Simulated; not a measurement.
System: zincblende CdS, space group F-43m (No. 216), 2 atoms in the primitive cell, relaxed with r2SCAN; unstrained, cubic a = 5.878 Å. The cell is sheared in the xy plane (engineering strain), and the atoms are relaxed again with r2SCAN. Points keep the names of the unstrained cell; those that the strain makes unlike carry their directions on the cubic axes x, y, z. Level of theory: PBE, built-in PAW set, no spin polarisation, no spin-orbit coupling, 8×8×8 k mesh, 420 eV cutoff, Fermi-Dirac smearing of 0.02 eV.

At 0 % the lowest conduction levels at the points plotted lie 1.09 eV (Γ), 2.98 eV (L [11−1]/[111]) and 2.98 eV (L [1−1−1]/[1−11]) above the valence top at Γ.

### How does each level move from −4.88 % to +4.16 %?

Γ goes from 0.98 through a maximum of 1.09 eV near 0 % to 1.00 eV, L [11−1]/[111] rises by 0.28 eV and L [1−1−1]/[1−11] falls by 0.26 eV. Unstrained, the L points are equivalent. At −4.88 % the lowest conduction level is 2.74 eV at L [11−1]/[111] and 3.03 eV at L [1−1−1]/[1−11] above the valence top, a splitting of 0.29 eV, or 59 meV for each 1 % of strain on average. The lowest is the one at Γ, over the whole range, so among these points the gap stays direct.

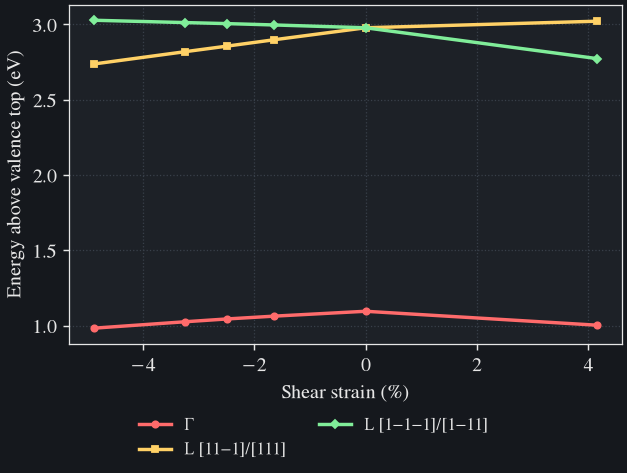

Lowest conduction level at each named k point, counted from the valence-band top at Γ.

| strain | Γ (eV) | L [11−1]/[111] (eV) | L [1−1−1]/[1−11] (eV) |
| --- | --- | --- | --- |
| −4.88 % | 0.98 | 2.74 | 3.03 |
| −3.24 % | 1.03 | 2.82 | 3.01 |
| −2.5 % | 1.04 | 2.86 | 3.01 |
| −1.64 % | 1.06 | 2.90 | 3.00 |
| 0 % | 1.09 | 2.98 | 2.98 |
| +4.16 % | 1.00 | 3.02 | 2.77 |

The strain splits the threefold valence top at Γ, and levels count from its highest part. LDA, GGA and most meta-GGA functionals understate gaps. The usual form of CdS is wurtzite, though both occur.

Timing: 6 timed runs behind this (PBE single point; inputs of 2 atoms) took 2 to 9.2 s of wall time each (median 3.4 s), on 2 to 4 threads of Arm Neoverse V2 or Intel Xeon at 2.5 GHz (Skylake/Cascade Lake), where recorded. Launch command of the longest: `dft run input.yaml --threads 2 --pin off --max-ram 2211MiB --backend cpu --events-out ev --progress --plain --runs-dir out`. Some hosts were shared, so the times are rough. The program was a development build.
